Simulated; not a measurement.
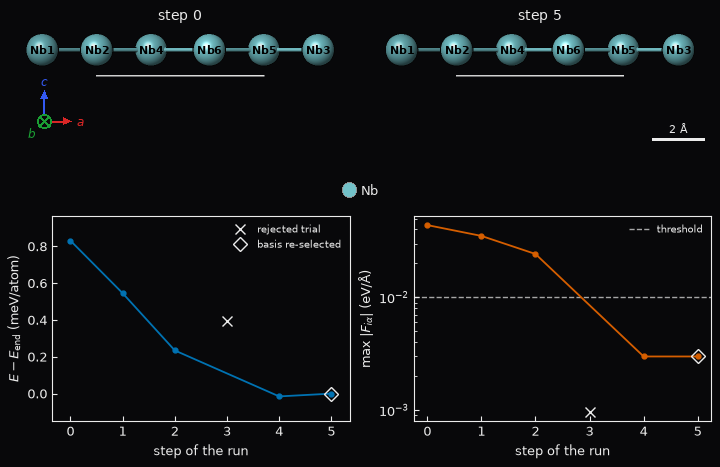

First and last geometry of a relaxation of a free-standing layer of Nb (a generated structure, set up in P6/mmm), with the history of the run. A ball-and-stick model of the cell of the calculation, outlined in the plane, without the vacuum, seen along the b axis.

Level of theory: DFT PBE, scalar-relativistic, plane waves, PAW.

Input
```yaml
crystal:
  lattice:
    - [7.4579558025, 0.0, 0.0]
    - [-3.7289779012, 6.4587791852, 0.0]
    - [0.0, 0.0, 23.8]
  atoms:
    - { symbol: Nb, position: [0.6743436742, 0.0, 0.2941176471], spin: 0.33 }
    - { symbol: Nb, position: [0.0, 0.6743436742, 0.2941176471], spin: 0.33 }
    - { symbol: Nb, position: [0.3256563258, 0.3256563258, 0.2941176471], spin: 0.33 }
    - { symbol: Nb, position: [0.3256563258, 0.0, 0.2941176471], spin: 0.33 }
    - { symbol: Nb, position: [0.0, 0.3256563258, 0.2941176471], spin: 0.33 }
    - { symbol: Nb, position: [0.6743436742, 0.6743436742, 0.2941176471], spin: 0.33 }
  periodic: [true, true, false]
basis:
  ecutwfc: 420
kpoints:
  mp_grid: { grid: [6, 6, 1] }
hamiltonian:
  xc: pbe
scf:
  occupations: { method: gaussian, width: 0.1 }
output:
  forces: true
  stress: true
  eigenvalues: true
  populations: true
  write_density: true
  write_potential: true
  elf: true
  volumetric_format: npy
magnetization:
  spin_polarized: true
relax:
  adjacent_minimum: "off"
  f_tol: 0.01
  max_steps: 80
  cell: { stress_2d_tol: 0.02 }
```

Launched with:
```bash
dft run input.yaml --threads 1 --pin off --max-ram 2560MiB --backend cpu --events-out ev --progress --plain --runs-dir out
```

**Did the run converge, and what did it change?**

It converged. Over 3 accepted moves (5 points after the start) the energy falls by 0.8 meV per atom. Largest force component: 0.044 eV/Å at the start, 0.003 eV/Å at the end. The line search rejected the trial step at point 3 of the run, counted from 0. The SCF was repeated once at an unchanged geometry on a basis and grid sized afresh for the cell, which shifted the energy by less than 0.05 meV per atom at most. The largest moves relative to the cell and the layer's centre, 0.034 Å, are those of Nb1, Nb2, Nb3, Nb4, Nb5 and Nb6. Nb4 goes within the plane. In the plane the drawn cell goes a 7.458 → 7.439 Å (−0.3 %), b 7.458 → 7.439 Å (−0.3 %). Among the contacts that change: Nb1–Nb4 2.600 → 2.526 Å, Nb1–Nb5 2.429 → 2.456 Å. The program noted that the starting moments weren't kept. Cost: 27 min on 1 thread of Intel(R) Xeon(R) Processor @ 2.50GHz (Skylake/Cascade Lake), with other jobs on the host, peak memory 1.6 GiB.
